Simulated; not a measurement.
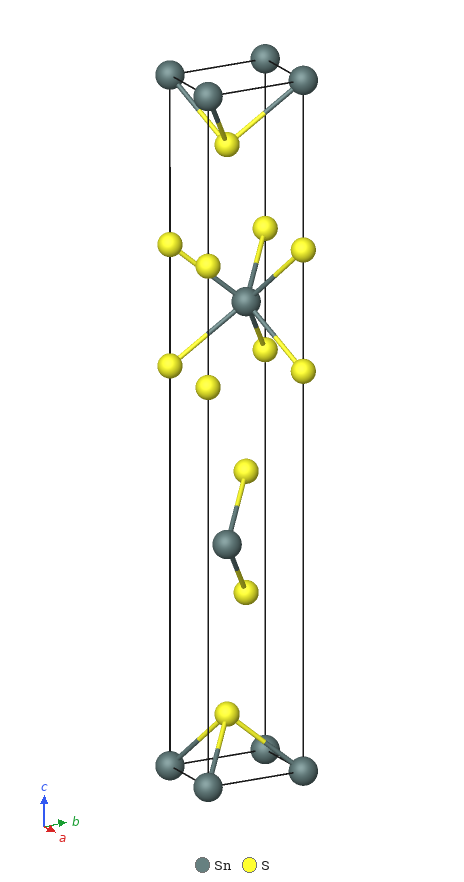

Ball-and-stick drawing of the structure, looking slightly off an axis. One conventional unit cell is framed, with atoms on its boundary repeated.

SnS₂, space group R3m (No. 160), a = 3.58 Å, b = 3.58 Å, c = 18.24 Å, α = 90.00°, β = 90.00°, γ = 120.00°.

Results below were computed with G0W0 on PBE, plane waves, PAW; the settings were E_cut = 420 eV, k-points about 0.51 Å⁻¹ apart, no spin polarisation.

### How large a gap does the method give, if there is one?

A semiconductor with a GW gap of 1.22 eV on the k-mesh; by the Kohn–Sham levels that the GW step starts from, with a gap of 0.64 eV, indirect; the smallest direct gap is 0.85 eV.

Its origin is a structure type filled with these elements by a generator (whether the compound takes this form wasn't checked). Earlier steps of the study, as a rule a relaxation of our own, may have changed the cell and positions, so they can lie some per cent off the listed ones. A calculation with the program used it as input.

Time and hardware: the run behind this (3 atoms in its input) needed 1.8 min (wall time) on 2 threads of Arm Neoverse V2, with a peak memory of 0.58 GiB. The host was shared, so the time is rough. The program was a development build.
